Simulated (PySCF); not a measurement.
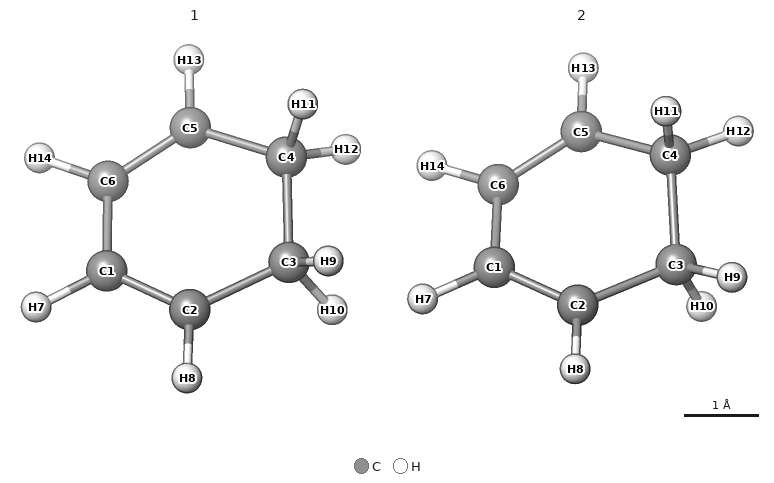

Two geometries of C₆H₈, drawn at one scale. One is the start of a relaxation, the other its converged end. A ball-and-stick model, seen at a tilt.

The calculation used PBE0-D3(BJ)/def2-SVP geometry optimisation, gas phase in PySCF 2.14.0, density-fitted response routines. 

**Which geometry has the lower energy?**

Structure 2 is the relaxed one. The start comes from MMFF94s. The largest moves after the best rigid fit, 0.44 Å, are those of H9 and H12. By element the largest moves are H 0.44 Å, C 0.13 Å. Among the contacts that change: C1–C6 1.441 → 1.463 Å, C3–C4 1.541 → 1.527 Å, C3–H10 1.097 → 1.109 Å, C1–H7 1.086 → 1.093 Å. Bond angles that change, for instance: C2–C3–C4 115.1° → 111.9°, C4–C5–C6 122.5° → 120.2°. Among other motions, torsion angles change about C3–C4 by about 30°. After 9 geometry steps the energy has fallen by 0.099 eV. The largest force component goes from 0.45 to 0.013 eV/Å.

The PBE0-D3(BJ)/def2-SVP geometry optimisation behind this (14 atoms in its input) took 51 s on one thread (processor not recorded).
